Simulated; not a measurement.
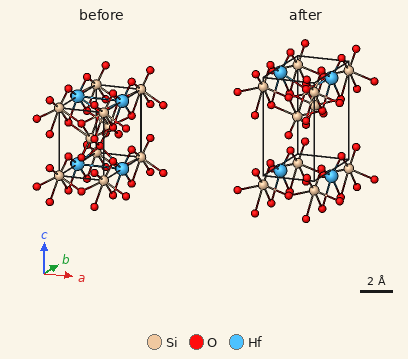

The structure of crystalline HfSi3O8 (built on the tetragonal host type) before (left) and after (right) a relaxation, at one scale.

A ball-and-stick model of the cell of the calculation, seen slightly off an axis.

Method: DFT, PBE, plane waves, PAW.

Input
```yaml
crystal:
  lattice:
    - [3.09224225, 0.0, 0.0]
    - [0.0, 6.18448451, 0.0]
    - [0.0, 0.0, 4.49481756]
  atoms:
    - { symbol: Si, position: [0.5, 0.25, 0.5] }
    - { symbol: Si, position: [0.0, 0.0, 0.0] }
    - { symbol: O, position: [0.5, 0.0, 0.30279212] }
    - { symbol: O, position: [0.0, 0.25, 0.19720788] }
    - { symbol: O, position: [0.0, 0.25, 0.69720788] }
    - { symbol: O, position: [0.5, 0.0, 0.80279212] }
    - { symbol: Si, position: [0.5, 0.75, 0.5] }
    - { symbol: Hf, position: [0.0, 0.5, 0.0] }
    - { symbol: O, position: [0.5, 0.5, 0.30279212] }
    - { symbol: O, position: [0.0, 0.75, 0.19720788] }
    - { symbol: O, position: [0.0, 0.75, 0.69720788] }
    - { symbol: O, position: [0.5, 0.5, 0.80279212] }
kpoints:
  mp_grid: { grid: [8, 4, 6] }
hamiltonian:
  xc: pbe
scf:
  occupations: { method: fermi_dirac, width: 0.02 }
relax:
  f_tol: 0.005
  cell: {}
```

**What changed between the two?**

After 44 accepted moves (54 points after the start) the energy has fallen by 986 meV per atom. Largest force component: 9.1 eV/Å at the start, 0.0028 eV/Å at the end. The pressure goes from 98.08 to 0.00 GPa. The line search rejected the trial steps at points 8, 12 of the run, counted from 0. The SCF was repeated 8 times at an unchanged geometry on a basis and grid sized afresh for the cell, which shifted the energy by 70.5 meV per atom at most. The largest move relative to the cell is that of O3, 0.90 Å along +c. Largest moves by element: O 0.90 Å, Si 0.60 Å, Hf 0.38 Å. Cell: a 3.092 → 3.538 Å (+14.4 %), b 6.184 → 5.766 Å (−6.8 %), c 4.495 → 6.503 Å (+44.7 %). Volume +54.3 %. Among the contacts that change: Si2–O3 2.060 → 3.895 Å, Si1–O4 2.060 → 3.691 Å, Hf8–O9 2.060 → 3.675 Å, Si1–Si1 3.092 → 3.538 Å. Near contacts open: Hf8–O9 (2.06 → 3.67 Å). Among the angles between lasting bonds that change: O4–Si2–O10 120.3° → 94.1°, O6–Si2–O6 120.3° → 146.2°, Si2–O6–Si2 120.3° → 146.2°. The space group stays Pmm2 (No. 25). The run took 2.1 min on 1 × NVIDIA H100 80GB HBM3 with 2 threads of AMD EPYC 7R13 Processor (Zen 3), with other jobs on the host, peak memory 1.1 GiB.
